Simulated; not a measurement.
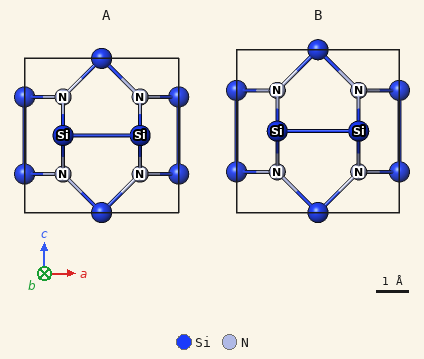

Two geometries of crystalline Si$_{3}$N$_{4}$ (a generated structure, set up in Pm-3n) (coarse preliminary run), drawn at one scale. One is the start of a relaxation, the other its converged end. A ball-and-stick model of the cell of the calculation, seen along the b axis.

All numbers below come from DFT PBE, scalar-relativistic, plane waves, PAW. Set-up: plane-wave cutoff 420 eV; k-point mesh 4 × 4 × 4; occupations gaussian; smearing width 0.1 eV; no spin polarisation; cell and atoms relaxed; force threshold 0.04 eV/Å; at most 70 steps.

Q: Which of the two is the end point?

A: Structure B is the relaxed one. No atom moves by more than 0.005 Å relative to the cell. The drawn cell changes as follows: a = b = c 4.922 → 5.201 Å (+5.7 %); the volume changes by +18.0 %. Among the contacts that change: Si–Si 2.461 → 2.600 Å, N–Si 1.740 → 1.839 Å. The space group stays Pm-3n (No. 223). The energy falls by 2.956 eV per cell of the calculation in 4 accepted moves (6 points after the start). All forces vanish by symmetry, so only the cell relaxes. Pressure: 50.58 GPa at the start and 0.14 GPa at the end. At 2 points the geometry stayed and the basis and grid were re-selected for the new cell (energy shift of 0.162 eV per cell of the calculation at most each time).

Time and hardware: the PBE cell relaxation behind this (14 atoms in its input) took 30 s on one thread of Intel Xeon Platinum 8259CL (Skylake/Cascade Lake), with a peak memory of 0.45 GiB. Launch command: `dft run input.yaml --threads 1 --pin off --max-ram 2560MiB --backend cpu --events-out ev --progress --plain --runs-dir out`. The host was shared, so the time is rough. The program was a development build.
